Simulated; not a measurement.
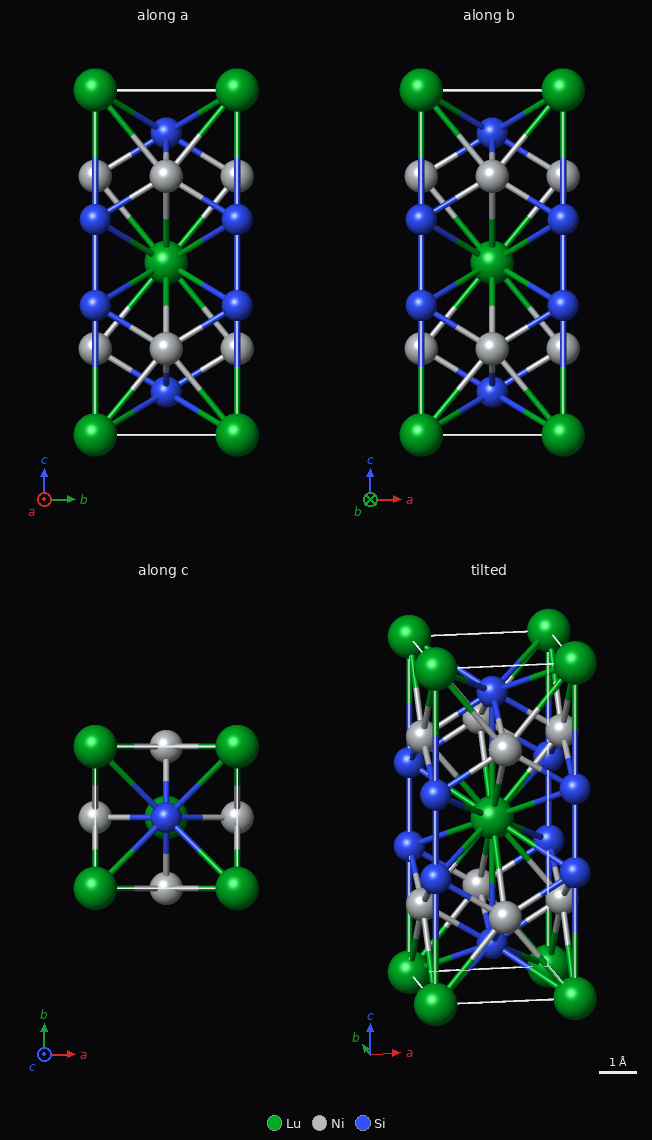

Shown here is a ball-and-stick view of the crystal, taken along the a axis, along the b axis, along the c axis and slightly off an axis. The box is the conventional unit cell; atoms on or close to its faces, edges and corners are drawn wherever they repeat.

Lattice parameters: a = 3.9145 Å, b = 3.9145 Å, c = 9.5178 Å, α = 90.000°, β = 90.000°, γ = 90.000°.

Record the structure as a CIF in P1 with every atom of the cell.

Answer.
```cif
data_structure
_symmetry_space_group_name_H-M 'P 1'
_symmetry_Int_Tables_number 1
_cell_length_a 3.9145
_cell_length_b 3.9145
_cell_length_c 9.5178
_cell_angle_alpha 90.000
_cell_angle_beta 90.000
_cell_angle_gamma 90.000
_cell_volume 145.84
loop_
_atom_site_label
_atom_site_type_symbol
_atom_site_fract_x
_atom_site_fract_y
_atom_site_fract_z
_atom_site_occupancy
Lu1 Lu 0.0000 0.0000 0.0000 1
Ni1 Ni 0.0000 0.5000 0.2500 1
Ni2 Ni 0.5000 0.0000 0.2500 1
Si1 Si 0.0000 0.0000 0.3754 1
Si2 Si 0.5000 0.5000 0.1246 1
Lu2 Lu 0.5000 0.5000 0.5000 1
Ni3 Ni 0.5000 0.0000 0.7500 1
Ni4 Ni 0.0000 0.5000 0.7500 1
Si3 Si 0.5000 0.5000 0.8754 1
Si4 Si 0.0000 0.0000 0.6246 1
```

The structure comes from a structure type filled with these elements by a generator (whether the compound takes this form wasn't checked). Cell shown after relaxation with DFT PBE, scalar-relativistic, plane waves, PAW.

The PBE cell relaxation behind this (5 atoms in its input) took 5.8 s of wall time on 8 threads of Intel Xeon 6975P-C (Granite Rapids), with a peak memory of 0.84 GiB. Command: `dft run input.yaml --threads 8 --pin off --max-ram 14336MiB --backend cpu --events-out ev --progress --plain --runs-dir out`. The host was shared, and the program was a development build.
